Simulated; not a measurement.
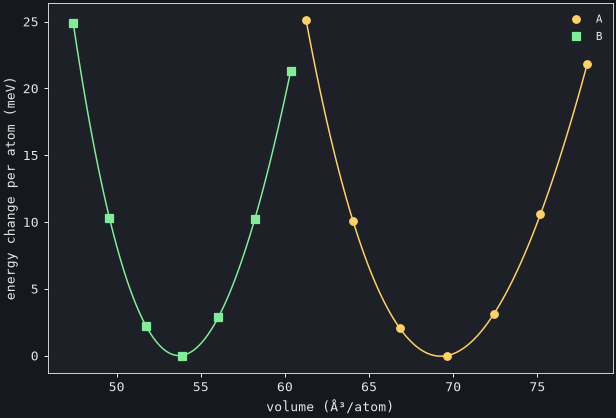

The figure compares two calculations of the energy against volume, each curve from its own zero. The first is for Ba, space group P6/mmm (No. 191).

The cell holds 3 atoms.

Method: plane-wave DFT, scalar-relativistic PAW made under PBE with cores redone for the functional, no dispersion; the given relaxed cell is scaled uniformly, energy at zero smearing counts from the unscaled cell, pressure at the given Fermi-Dirac smearing is positive in compression. Level: RPBE, no spin polarisation.

wave cutoff 420 eV; smearing width 0.1 eV; k mesh 6×6×8.

In the second, the level changes from RPBE to LDA, each curve being scaled from that level's own relaxed cell. The second calculation uses k mesh 6×6×9.

Which of A and B is the second calculation, and what did the change do?

B. The equilibrium volume falls from 69.26 to 53.71 Å³/atom (−22 %) and the bulk modulus rises from 7.48 to 9.51 GPa (+27 %). As usual, the local density approximation binds more tightly than this gradient-corrected functional.

V0 and the bulk modulus come from third-order Birch–Murnaghan fits.

Time and hardware: 14 timed runs behind this (inputs of 3 atoms) needed 3 to 7.6 s of wall time each (median 4.7 s), on 2 threads of Arm Neoverse V1. The hosts were shared, and the program was a development build.
